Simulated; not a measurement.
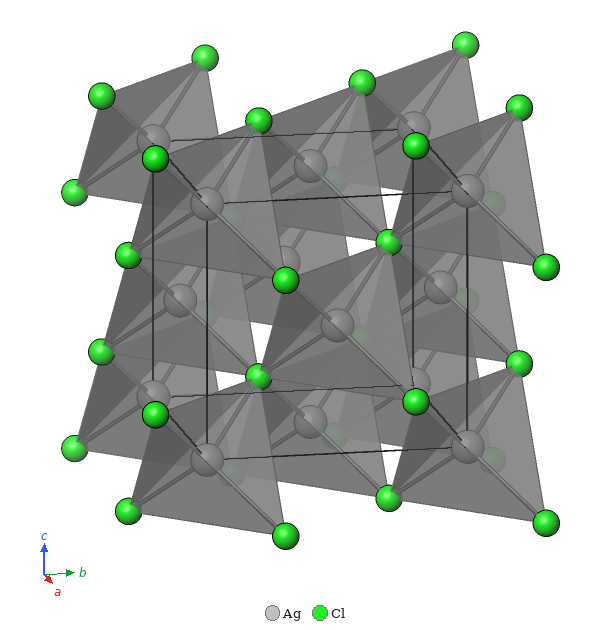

Crystal structure, polyhedral style, seen slightly off an axis. One drawn cell (a repeat of the simulation cell) is framed, with atoms on its boundary repeated. Some atoms of the next cells are drawn as well.

AgCl, a = 6.08 Å, b = 6.08 Å, c = 6.02 Å, α = 90.00°, β = 90.00°, γ = 90.00°.

The calculation: DFT PBE, scalar-relativistic, plane waves, PAW, with plane-wave cutoff 420 eV, k-points about 0.21 Å⁻¹ apart, Gaussian smearing of 0.02 eV, no spin polarisation.

Question: Does it come out as a metal, or with a gap?

Answer: A semiconductor at this level, with a gap of 1.29 eV on the k-mesh (the true edges may lie between mesh points, so the gap can be somewhat smaller).

The structure was taken from a structure type filled with these elements by a generator (whether the compound takes this form wasn't checked). The structure drawn was relaxed with DFT PBE, scalar-relativistic, plane waves, PAW.

Run time: the PBE cell relaxation behind this (2 atoms in its input) took 20 s (wall time) on one thread of Arm Neoverse V1, with a peak memory of 0.4 GiB. The host was shared with other jobs. The program was a development build.
